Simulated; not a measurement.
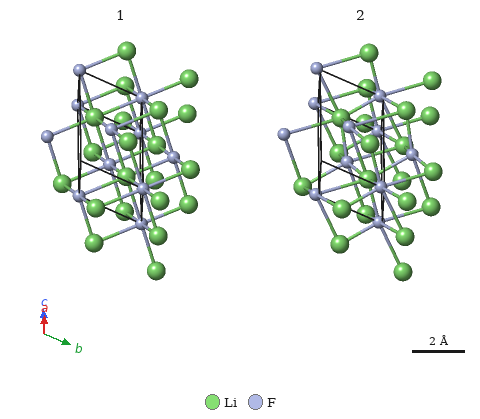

Two geometries of a crystal of LiF (a generated structure, set up in P1) (coarse preliminary run), drawn at one scale. One is the start of a relaxation, the other its converged end. The picture is a ball-and-stick view of the cell of the calculation, reduced to other axes, seen from a free direction. Lengths and directions refer to the drawn axes.

All numbers below come from an electronic-structure code, DFT PBE, scalar-relativistic, plane waves, PAW. (plane-wave cutoff 420 eV; k-point mesh 6 × 6 × 6; occupations gaussian; smearing width 0.1 eV; no spin polarisation; cell and atoms relaxed; force threshold 0.025 eV/Å; at most 60 steps)

### Which of the two is the end point?

Structure 1 is the relaxed one. The atom that moves furthest relative to the cell is a Li atom (0.24 Å roughly along −b). Largest moves by element: Li 0.24 Å, F 0.23 Å. The volume changes by −1.0 %, with a 2.862 → 2.877 Å (+0.5 %), b 2.899 → 2.877 Å (−0.8 %), c 4.961 → 4.982 Å (+0.4 %), α 90.1° → 90.0°, β 106.0° → 106.8°, γ 119.3° → 120.0°. Some distances before and after: F–Li 2.406 → 2.034 Å, F–Li 2.350 → 2.034 Å, F–Li 1.775 → 2.034 Å, F–Li 2.280 → 2.034 Å. Bond angles that change, for instance: F–Li–F 158.0° → 180.0°, Li–F–Li 158.9° → 180.0°, Li–F–Li 109.1° → 90.0°. The space group (tolerance 0.01 Å) goes from P1 (No. 1) to Fm-3m (No. 225). Over 4 accepted moves (6 points after the start) the energy falls by 0.222 eV per cell of the calculation. Largest force component: 0.71 eV/Å at the start, 0.00024 eV/Å at the end. The pressure goes from 4.10 to −0.01 GPa. At 2 points the geometry stayed and the basis and grid were re-selected for the new cell (energy shift of 0.8 meV per cell of the calculation at most each time). The run took 28 s on 1 thread of Arm Neoverse V2 (shared host), peak memory 0.35 GiB.
